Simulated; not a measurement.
Single-point calculation, with input and output: InGa15N16 (part 1 of 2)

- system: InGa15N16 (P3m1, 32 atoms in the cell)
- method: DFT r2SCAN, scalar-relativistic, plane waves, PAW, no spin polarisation

The structure was built on a prototype by a generator; it need not be a known phase.

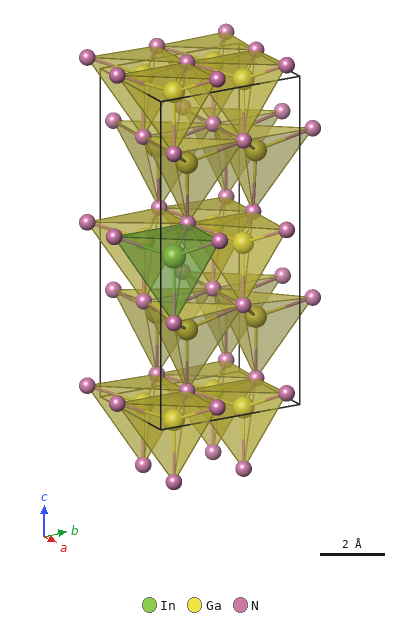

Figure 1. The structure (polyhedral view of the cell of the calculation, seen slightly off an axis; polyhedra are completed across the faces of the cell).

Summary

- outcome: converged
- space group (tolerance 0.01 Å): P3m1 (156)
- electrons treated: 288
- free energy: −68642.1249 eV
- Fermi energy: 10.572 eV
- gap on the k-point mesh: 2.07 eV
- gap on the band path: 2.07 eV
- pressure: 0.10 GPa
- largest force (length of the vector): 0.049 eV/Å
- hardware: 8 threads of Intel Xeon (Granite Rapids), 32 GiB of memory available, shared host
- wall time: 29 s (CPU time 3.7 min)
- peak memory: 4.2 GiB

Input
```yaml
crystal:
  lattice:
    - [6.4094451231, -2.9e-09, 0.0]
    - [-3.2047225641, -5.5507422993, 0.0]
    - [0.0, 0.0, -10.4412379428]
  atoms:
    - { symbol: In, position: [0.8333333333, 0.1666666667, 0.498777636] }
    - { symbol: Ga, position: [0.8333333333, 0.1666666667, 0.0005187594] }
    - { symbol: Ga, position: [0.3342200083, 0.1684400166, 0.5012414399] }
    - { symbol: Ga, position: [0.3325673487, 0.1651346974, 0.0001929884] }
    - { symbol: Ga, position: [0.8315599834, 0.6657799917, 0.5012414399] }
    - { symbol: Ga, position: [0.8348653026, 0.6674326513, 0.0001929884] }
    - { symbol: Ga, position: [0.3342200083, 0.6657799917, 0.5012414399] }
    - { symbol: Ga, position: [0.3325673487, 0.6674326513, 0.0001929884] }
    - { symbol: Ga, position: [0.1699076146, 0.3349538073, 0.2465853121] }
    - { symbol: Ga, position: [0.169642488, 0.334821244, 0.7536638029] }
    - { symbol: Ga, position: [0.6650461927, 0.3349538073, 0.2465853121] }
    - { symbol: Ga, position: [0.665178756, 0.334821244, 0.7536638029] }
    - { symbol: Ga, position: [0.1666666667, 0.8333333333, 0.2514728814] }
    - { symbol: Ga, position: [0.1666666667, 0.8333333333, 0.7501452657] }
    - { symbol: Ga, position: [0.6650461927, 0.8300923854, 0.2465853121] }
    - { symbol: Ga, position: [0.665178756, 0.830357512, 0.7536638029] }
    - { symbol: "N", position: [0.8333333333, 0.1666666667, 0.2960939732] }
    - { symbol: "N", position: [0.8333333333, 0.1666666667, 0.8117749099] }
    - { symbol: "N", position: [0.3337323397, 0.1674646794, 0.3122967753] }
    - { symbol: "N", position: [0.3322319138, 0.1644638276, 0.8136560021] }
    - { symbol: "N", position: [0.8325353206, 0.6662676603, 0.3122967753] }
    - { symbol: "N", position: [0.8355361724, 0.6677680862, 0.8136560021] }
    - { symbol: "N", position: [0.3337323397, 0.6662676603, 0.3122967753] }
    - { symbol: "N", position: [0.3322319138, 0.6677680862, 0.8136560021] }
    - { symbol: "N", position: [0.1683032777, 0.3341516389, 0.0596942402] }
    - { symbol: "N", position: [0.1863387085, 0.3431693543, 0.5680166516] }
    - { symbol: "N", position: [0.6658483611, 0.3341516389, 0.0596942402] }
    - { symbol: "N", position: [0.6568306457, 0.3431693543, 0.5680166516] }
    - { symbol: "N", position: [0.1666666667, 0.8333333333, 0.0636752188] }
    - { symbol: "N", position: [0.1666666667, 0.8333333333, 0.5614997179] }
    - { symbol: "N", position: [0.6658483611, 0.8316967223, 0.0596942402] }
    - { symbol: "N", position: [0.6568306457, 0.8136612915, 0.5680166516] }
basis:
  ecutwfc: 500
kpoints:
  mp_grid: { grid: [6, 6, 4] }
  band_path: { path: [[0.0, 0.0, 0.0], [0.05, 0.0, 0.0]], npoints: 1 }
hamiltonian:
  xc: r2scan
scf:
  occupations: { method: gaussian, width: 0.02 }
  n_extra_bands: 19
output:
  forces: true
  stress: true
  eigenvalues: true
  write_density: true
  write_potential: true
  elf: true
  volumetric_format: npy
```

Launch command:
```bash
dft run input.yaml --threads 8 --pin off --max-ram 22528MiB --backend cpu --events-out ev --progress --plain --runs-dir out
```

The program's output
```
scf.n_extra_bands = 19 over 144 filled bands (N_el = 288.0): the run solves 163 bands
Engine: dft, x86_64-unknown-linux-gnu
Pseudopotentials: kind: paw
Pseudopotential: In, paw, valence charge 13, recommended cutoff 500 eV (meta_gga), In.paw
Pseudopotential: Ga, paw, valence charge 13, recommended cutoff 500 eV (meta_gga), Ga.paw
Pseudopotential: N, paw, valence charge 5, recommended cutoff 500 eV (meta_gga), N.paw
Functional definition: r2SCAN
  parameter k0 = 0.174
  parameter k1 = 0.065
  parameter a1 = 4.9479
  exchange = r2scan_x(k0 = k0, k1 = k1, a1 = a1)
  correlation = r2scan_c
Crystal: 32 atoms, lattice volume = 371.470 Å³
Basis set: ecut = 500 eV, 9417 PW (Γ), exchange–correlation on 192×192×320 points (64 copies of the dense FFT grid, shifted against one another)
Bands: 163, of which v1, the nominal top of the filled ones, is band 144 counted from 1 (143 counted from 0)
Symmetry: 6 space group operations
Space group: P3m1 (ITA 156), of the structure as read, at distance tolerance 7.2e-5 Å
k-points: 24 of 144 (time reversal used)
Non-local potential: In, projectors of the file, l = 0: 2, l = 1: 2, l = 2: 2, l = 3: 2
Non-local potential: Ga, projectors of the file, l = 0: 2, l = 1: 2, l = 2: 3, l = 3: 1
Non-local potential: N, projectors of the file, l = 0: 2, l = 1: 2, l = 2: 1
PAW form: soft (Blöchl's): semilocal exchange-correlation on the pseudo side does not see the compensation charge
PAW frozen core: In, regenerated for the run's functional (the file was generated under x = pbe(κ = 0.804, μ = 0.2195149727645171), c = pbe(β = 0.06672455060314922))
PAW frozen core: Ga, regenerated for the run's functional (the file was generated under x = pbe(κ = 0.804, μ = 0.2195149727645171), c = pbe(β = 0.06672455060314922))
PAW frozen core: N, regenerated for the run's functional (the file was generated under x = pbe(κ = 0.804, μ = 0.2195149727645171), c = pbe(β = 0.06672455060314922))
PAW one-centre angular grid: In, 590 points (default); XC on 289 of its mesh's 2783 points in the sphere
PAW one-centre angular grid: Ga, 590 points (default); XC on 160 Gauss nodes
PAW one-centre angular grid: N, 302 points (default); XC on 160 Gauss nodes
Initial density: superposition of atomic densities (neutral atoms: chi_scale 0, normalization atom), corrected by the library's trained network
Initial wavefunctions: pseudopotential atomic-orbital guess
Functional: x = r2scan, c = r2scan; τ floored in thin density (d = 2e-4 eV/Å³)
SCF iter   1: F=—  HF=-68641.632477 eV  |F-HF|=—  |Δ(HF+E_count)|=         —  Δρ=1.23e-2  dr2=2.20e-1  dr2_τ=1.50e0  ethr=1.77e-3  ⟨swp⟩=6.0  Hψ=13484  notcnv=0  defer=121
preconditioner: auto → Resta (q_TF=auto, 2.615 Å⁻¹)  ε∞=4.9  [insulator: Δε(μ)=2.037 eV  Ē_g=16.467 eV  σ=0.020 eV  W_gap=1.00  n_scr=110 (ndim 8)  ℏωp=32.7 eV  f_vac=0.008  D(μ)=0.00/eV (n_scr^D=0)  ε∞_Penn≈4.9]
SCF iter   2: F=—  HF=-68642.129390 eV  |F-HF|=—  |Δ(HF+E_count)|=   4.97e-1  Δρ=5.80e-3  dr2=7.73e-2  dr2_τ=2.60e-3  ethr=7.63e-5  ⟨swp⟩=3.0  Hψ=8332  notcnv=0  defer=322
SCF iter   3: F=—  HF=-68642.124588 eV  |F-HF|=—  |Δ(HF+E_count)|=   4.80e-3  Δρ=3.61e-3  dr2=2.13e-2  dr2_τ=7.24e-4  ethr=2.68e-5  ⟨swp⟩=3.0  Hψ=7109  notcnv=0  defer=322
SCF iter   4: F=—  HF=-68642.124513 eV  |F-HF|=—  |Δ(HF+E_count)|=   7.50e-5  Δρ=3.35e-4  dr2=2.34e-4  dr2_τ=5.30e-5  ethr=7.41e-6  ⟨swp⟩=2.0  Hψ=4636  notcnv=0  defer=322
SCF iter   5: F=—  HF=-68642.124740 eV  |F-HF|=—  |Δ(HF+E_count)|=   2.27e-4  Δρ=1.27e-4  dr2=4.03e-5  dr2_τ=3.50e-6  ethr=8.13e-8  ⟨swp⟩=2.0  Hψ=7046  notcnv=0  defer=322
SCF iter   6: F=—  HF=-68642.124942 eV  |F-HF|=—  |Δ(HF+E_count)|=   2.03e-4  Δρ=5.54e-5  dr2=1.14e-5  dr2_τ=1.95e-6  ethr=1.40e-8  ⟨swp⟩=2.0  Hψ=7081  notcnv=0  defer=322
SCF iter   7: F=—  HF=-68642.124940 eV  |F-HF|=—  |Δ(HF+E_count)|=   1.88e-6  Δρ=1.14e-5  dr2=3.55e-7  dr2_τ=3.70e-8  ethr=3.95e-9  ⟨swp⟩=2.0  Hψ=7033  notcnv=0  defer=322
SCF iter   8: F=-68642.124941 eV  HF=-68642.124941 eV  |F-HF|=3.94e-8  |Δ(HF+E_count)|=   3.57e-7  Δρ=4.78e-6  dr2=7.31e-8  dr2_τ=7.35e-9  ethr=3.47e-11  ⟨swp⟩=15.5  Hψ=32912  notcnv=0
SCF 1 converged in 8 iterations: F = -68642.124941 eV  dr2 = 7.31e-8
  Residual-converged pass: ⟨swp⟩=1.0  Hψ=4008  notcnv=0  max |occ|·‖R‖ = 7.0e-9 eV (tolerance 1.0e-8 eV)  dr2=7.31e-8  dr2_τ=7.35e-9  dr2_onsite=2.66e-8  max |Δocc| = 0.0e0
  greatest PAW one-centre occupation: 0.995 electrons in one spin orbital (limit 2), on the Ga atom at site 6 (counted from 0), in its partial waves of l = 2
```

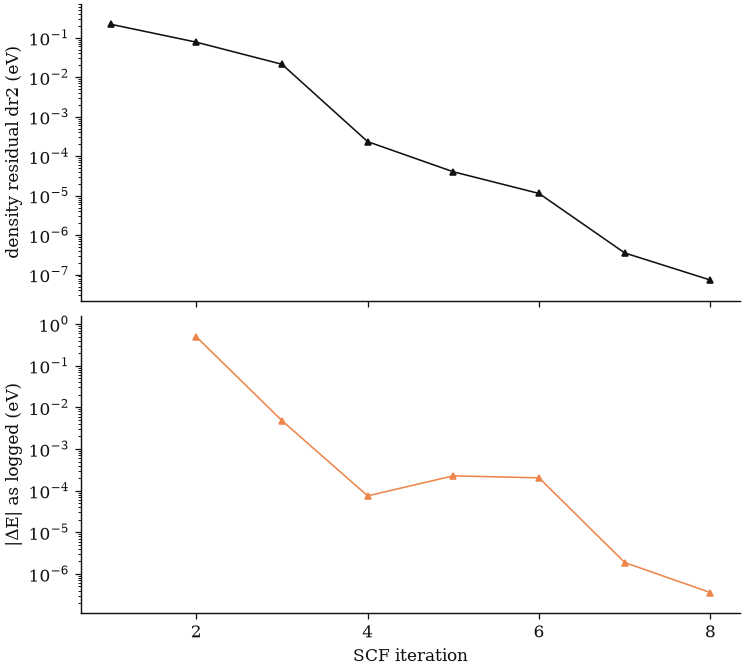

Figure 2. Convergence of the self-consistent field: density residual dr2 and size of the energy change against the SCF iteration. The residual falls at every step.

```
NSCF: frozen V_eff on 2 k-points
SCF converged after 8 iterations
Free energy (F): -68642.124941 eV
Harris-Foulkes:  -68642.124941 eV  (|F-HF|=3.94e-8)
Internal energy: -68642.124941 eV  (E = F + TS)
E sigma→0 (E₀):  -68642.124941 eV
Fermi energy:    10.572404 eV
--- Per-component energies (eV) ---
  E_band       = -229.745786
  E_kinetic    = 4081.511035
  E_local      = -30627.316556  (includes V_loc(G=0)·N_el)
  E_nonlocal   = 7563.179995
  E_hartree    = 14046.438041
  E_xc         = -2085.621231
  E_vxc        = -2343.405884  (∫ρ·V_xc dr)
  E_paw        = -36378.387107  (= ΣΔE_a)
  E_vpaw       = -7126.189765  (= ΣTr[D̂ρ^β])
  E_aug_tail   = -0.000323  (compensation charges beyond the density's cutoff)
  E_vtau       = 129.597381  (kinetic-family band-sum trace: ∫τ·v_τ [+ j·A + Jᵃ·Aᵃ] dr)
  E_ewald      = -25232.625260
  E_core_change = -9.303535  (= ΣΔE_core)
  E_smearing   = -0.000000  (= −TS)
  E_closure    = -0.000000  (closes the sum)
  Σ components = -68642.124941   (vs F -68642.124941, Δ=0.00e0)
--- Forces (eV/Å), atoms counted from 1 ---
  atom   1  In     0.00000000    -0.00000000    -0.01641852
  atom   2  Ga     0.00000000    -0.00000000    -0.00433148
  atom   3  Ga    -0.00000000    -0.03368043    -0.03546576
  atom   4  Ga    -0.00000000    -0.00389768     0.00239781
  atom   5  Ga    -0.02916811     0.01684022    -0.03546576
  atom   6  Ga    -0.00337549     0.00194884     0.00239781
  atom   7  Ga     0.02916811     0.01684022    -0.03546576
  atom   8  Ga     0.00337549     0.00194884     0.00239781
  atom   9  Ga    -0.01436419     0.00829317     0.01231870
  atom  10  Ga     0.01305714    -0.00753854     0.00720906
  atom  11  Ga     0.01436419     0.00829317     0.01231870
  atom  12  Ga    -0.01305714    -0.00753854     0.00720906
  atom  13  Ga    -0.00000000     0.00000000     0.00318157
  atom  14  Ga     0.00000000     0.00000000    -0.01577278
  atom  15  Ga    -0.00000000    -0.01658633     0.01231870
  atom  16  Ga     0.00000000     0.01507709     0.00720906
  atom  17  N      0.00000000    -0.00000000     0.04493032
  atom  18  N     -0.00000000    -0.00000000     0.00940629
  atom  19  N      0.00000000     0.00147724     0.00875650
  atom  20  N     -0.00000000    -0.00219873    -0.00342025
  atom  21  N      0.00127933    -0.00073862     0.00875650
  atom  22  N     -0.00190416     0.00109937    -0.00342025
  atom  23  N     -0.00127933    -0.00073862     0.00875650
  atom  24  N      0.00190416     0.00109937    -0.00342025
  atom  25  N      0.00293276    -0.00169323    -0.00239239
  atom  26  N      0.02919786    -0.01685739     0.00052342
  atom  27  N     -0.00293276    -0.00169323    -0.00239239
  atom  28  N     -0.02919786    -0.01685739     0.00052342
  atom  29  N      0.00000000     0.00000000     0.00277860
  atom  30  N     -0.00000000     0.00000000     0.00641557
  atom  31  N      0.00000000     0.00338646    -0.00239239
  atom  32  N      0.00000000     0.03371479     0.00052342
  max |Σ_I F_I| component: 2.92e-5 eV/Å
--- Stress (GPa, compression-positive) ---
        0.140473      -0.000000       0.000000
       -0.000000       0.140473       0.000000
        0.000000       0.000000       0.025098
  P = ⅓ Tr σ = 0.1020 GPa (1.020 kbar)
--- Band table (eV; the first three rows and the last of 24) ---
```
